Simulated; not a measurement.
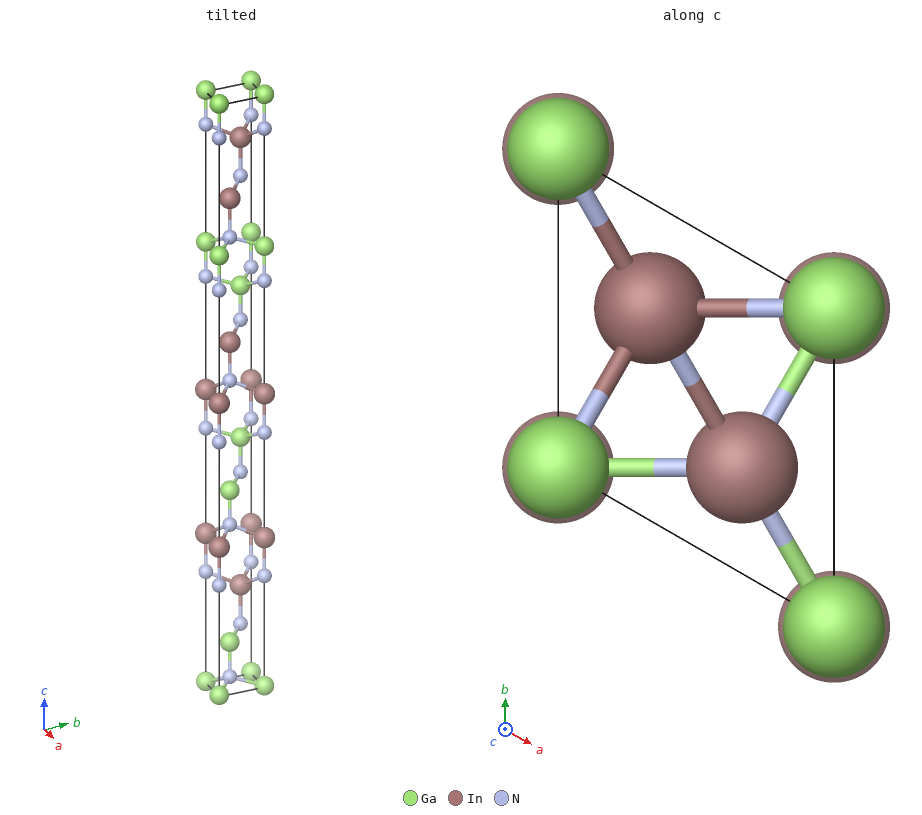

Ball-and-stick drawing of the structure, looking slightly off an axis and along the c axis. The parallelepiped is the conventional unit cell.

InGaN2, space group R3m (No. 160), a = 3.353 Å, b = 3.353 Å, c = 33.166 Å, α = 90.00°, β = 90.00°, γ = 120.00°. The structure was taken from a structure type filled with these elements by a generator (whether the compound takes this form wasn't checked). Earlier steps of the study, as a rule a relaxation of our own, may have changed the cell and positions, so they can lie some per cent off the listed ones. A calculation with the program used it as input.

This one geometry was computed with an electronic-structure code (DFT, plane waves, PAW) at four levels of theory: PBE with spin-orbit coupling, r2SCAN, HSE06 and PBE. It was relaxed beforehand with r2SCAN.

### Which level gives the highest pressure at this volume, and what does that say about its equilibrium volume?

Highest: PBE with spin-orbit coupling (4.8 GPa) and PBE (4.8 GPa), which points to the largest equilibrium volume. Lowest, with the smallest volume: HSE06 (-0.9 GPa). Levels within 0.5 GPa of each other can't be told apart.

### How does the band gap change with the level of theory?

PBE with spin-orbit coupling: a gap of 0.14 eV, direct; PBE: a gap of 0.15 eV, direct; r2SCAN: a gap of 0.44 eV, direct; HSE06: a gap of 1.15 eV, direct.

### Collect the results in a table.

| level | cutoff (eV) | k-mesh of the run's cell | gap (eV) | pressure (GPa) |
| --- | --- | --- | --- | --- |
| PBE with spin-orbit coupling | 420 | 8×8×8 | 0.14 | 4.8 |
| r2SCAN | 500 | 8×8×8 | 0.44 | 0.0 |
| HSE06 | 420 | 6×6×6 | 1.15 | -0.9 |
| PBE | 420 | 8×8×8 | 0.15 | 4.8 |

Gaps are taken on the k-mesh, the band path or extra points of each run.

Time and hardware: 4 timed runs behind this (inputs of 8 atoms) took 11 s to 5.5 min of wall time each, on 4 threads of Arm Neoverse V2. For example: PBE band structure, 11 s; r2SCAN single point, 24 s; HSE06 single point, 5.5 min. Launch command: `dft run input.yaml --threads 4 --pin off --max-ram 6451MiB --backend cpu --events-out ev --progress --plain --runs-dir out`. This isn't a like-for-like benchmark. The hosts were shared, so the times are rough. The program was a development build.
